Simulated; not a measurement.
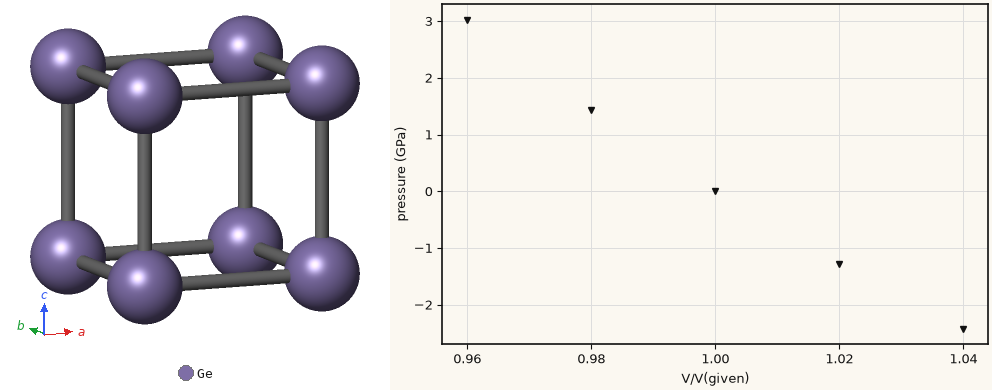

How it was computed, with an electronic-structure code: periodic Kohn-Sham DFT of a crystal at fixed atoms, scaled to the stated factor times the given cell; pressure positive in compression. Level: PBE.

method frozen-core PAW; relativity scalar; k mesh 13×13×13; occupations Fermi–Dirac; smearing width 0.05 eV; wave cutoff 420 eV; PAW set soft_2.

Cell as given: a = 2.712 Å, b = 2.712 Å, c = 2.712 Å, α = 90.00°, β = 90.00°, γ = 90.00°; 1 atom.

Caption: Pressure against V/V(given) for Ge, space group Pm-3m (No. 221). The conventional cell is drawn beside the plot.

V(given) is 19.95 Å³/atom.

The pressure falls from 3.027 GPa at V/V(given) 0.96 to −2.420 GPa at 1.04, and changes sign near 1.00. The volume at zero pressure from a fit of the pressures is 19.9 Å³/atom. The bulk modulus from that fit is 67.8 GPa.

Cost: 5 timed runs behind this took 2.1 to 6.1 s of wall time each (median 2.1 s), on one thread (processor not recorded). The program was a development build.
